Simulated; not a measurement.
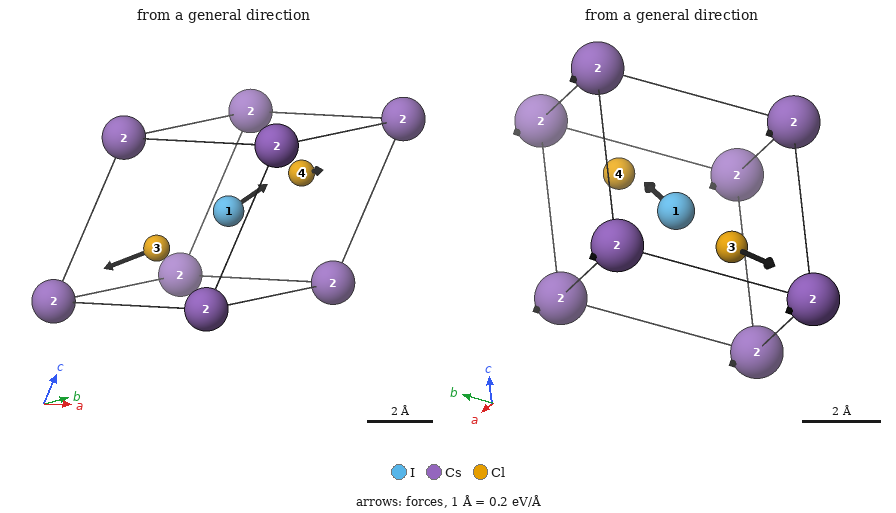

A spheres-only rendering, viewed from two general directions. The simulation cell is drawn as a box. The arrows are the computed forces on the atoms.

System: CsICl2. Run with DFT, PAW plane waves, PBE and these settings: a cutoff energy of 420 eV, a 4×4×4 sampling of the Brillouin zone, Fermi-Dirac smearing of 0.1 eV, no spin polarisation.

Do the forces show a relaxed structure?

No. The atoms still feel forces of up to about 0.28 eV/Å, far above a usual threshold of 0.01 to 0.03 eV/Å.

Which atom is pushed hardest?

Cl3, about 0.28 eV/Å.

Where the cell comes from: a known structure type with the cell strained and the atoms shaken on purpose. No relaxation was applied. It went into a calculation with the program.

The run behind this (4 atoms in its input) took 45 s (wall time) on 2 threads (processor not recorded). The program was a development build.
